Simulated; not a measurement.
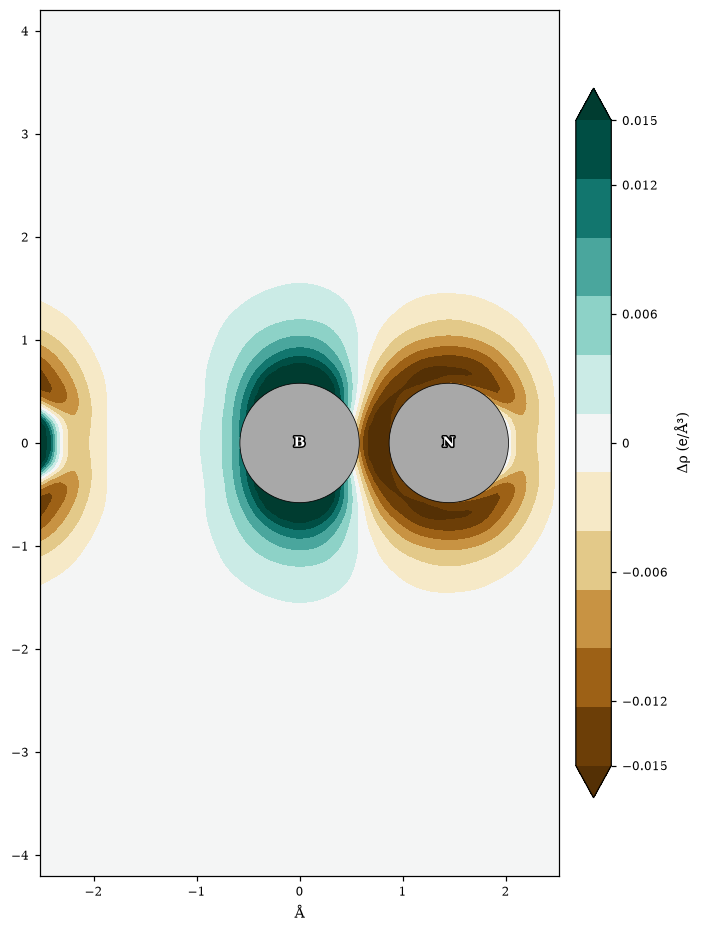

BN (slab). Difference of the valence pseudo-densities of two functionals at the same geometry, on the (110) plane of the calculation cell, a cut from vacuum to vacuum: one of HSE06 and PBE less the other.

Both computed with an electronic-structure code (plane waves, PAW), on the same k-point mesh. Grey discs cover the atomic cores.

```
B N
1.0
     2.50883    0.00000    0.00000
    -1.25442    2.17271    0.00000
     0.00000    0.00000   28.00000
B N
1 1
Direct
  0.33333 0.66667 0.50000
  0.66667 0.33333 0.50000
```

> Which was subtracted from which, and what does the map show?

It is PBE less HSE06. Against HSE06, PBE gives less density around N (−0.013 e/Å³ on average at 0.8 Å from the nucleus) and a change of −0.019 e/Å³ at the midpoint of B–N.

Time and hardware: of two timed runs behind this (inputs of 2 atoms), the shorter needed 32 s of wall time and the longer 7.7 min, on one thread of Arm Neoverse V1 or Intel Xeon at 2.5 GHz (Skylake/Cascade Lake). The hosts were shared, and the program was a development build.
